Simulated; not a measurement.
```yaml
crystal:
  lattice:
    - [5.99700, 0.00000, 0.00000]
    - [-2.99850, 5.19355, 0.00000]
    - [0.00000, 0.00000, 9.65900]
  atoms:
    - { symbol: Sr, position: [0.33333, 0.66667, 0.36505] }
    - { symbol: Sr, position: [0.66667, 0.33333, 0.86505] }
    - { symbol: Y, position: [0.33333, 0.66667, 0.73713] }
    - { symbol: Y, position: [0.66667, 0.33333, 0.23713] }
    - { symbol: Si, position: [0.17355, 0.34709, 0.04694] }
    - { symbol: Si, position: [0.82645, 0.17355, 0.54694] }
    - { symbol: Si, position: [0.65291, 0.82645, 0.04694] }
    - { symbol: Si, position: [0.82645, 0.65291, 0.54694] }
    - { symbol: Si, position: [0.17355, 0.82645, 0.04694] }
    - { symbol: Si, position: [0.34709, 0.17355, 0.54694] }
    - { symbol: Si, position: [0.00000, 0.00000, 0.31238] }
    - { symbol: Si, position: [0.00000, 0.00000, 0.81238] }
    - { symbol: N, position: [0.02260, 0.51130, 0.09990] }
    - { symbol: N, position: [0.51130, 0.02260, 0.59990] }
    - { symbol: N, position: [0.48870, 0.51130, 0.09990] }
    - { symbol: N, position: [0.97740, 0.48870, 0.59990] }
    - { symbol: N, position: [0.48870, 0.97740, 0.09990] }
    - { symbol: N, position: [0.51130, 0.48870, 0.59990] }
    - { symbol: N, position: [0.00000, 0.00000, 0.12163] }
    - { symbol: N, position: [0.00000, 0.00000, 0.62163] }
    - { symbol: N, position: [0.84655, 0.69310, 0.37203] }
    - { symbol: N, position: [0.15345, 0.84655, 0.87203] }
    - { symbol: N, position: [0.30690, 0.15345, 0.37203] }
    - { symbol: N, position: [0.15345, 0.30690, 0.87203] }
    - { symbol: N, position: [0.84655, 0.15345, 0.37203] }
    - { symbol: N, position: [0.69310, 0.84655, 0.87203] }
```

Space group P6₃mc; not relaxed (largest force 0.3 eV/Å); computed pressure about 4 GPa in this cell.

All numbers below come from DFT, r2SCAN, plane-wave PAW, default files, scalar-relativistic.

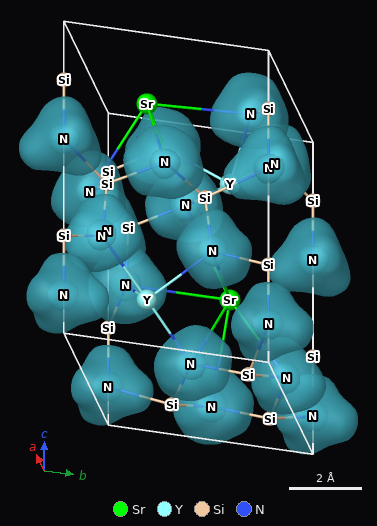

SrYSi4N7. Isosurface of the electron localisation function at 0.65 (cyan), seen at an oblique angle. Core shells and regions of very low density are left out. Sticks mark near contacts.

**What do the ELF domains correspond to?**

The surface consists of 14 regions on N in which the atom's valence shell and bonds are merged, counted in one cell of 26 atoms. Any copies at cell faces, edges or corners count once. Profiles from the grid: Si–N (1.69 Å): the ELF peaks at about 0.90 between the atoms. Y–N (2.27 Å): the ELF peaks at about 0.85 in the valence shell of N, 0.7 Å from its nucleus, and drops to about 0.15 between the two atoms: an ionic contact with no shared pair.

**Does the calculation give a band gap?**

It is gapped, with a Kohn–Sham gap of 3.5 eV at the computed k-points, an upper bound to the gap of this method.

The run behind this (26 atoms in its input) needed 65 s of wall time on one thread of Intel Xeon 6975P-C (Granite Rapids). The command was `dft run input.yaml --threads 1 --pin off --max-ram 2560MiB --backend cpu --events-out ev --progress --plain --runs-dir out`. The host was shared, so the time is rough. The program was a development build.
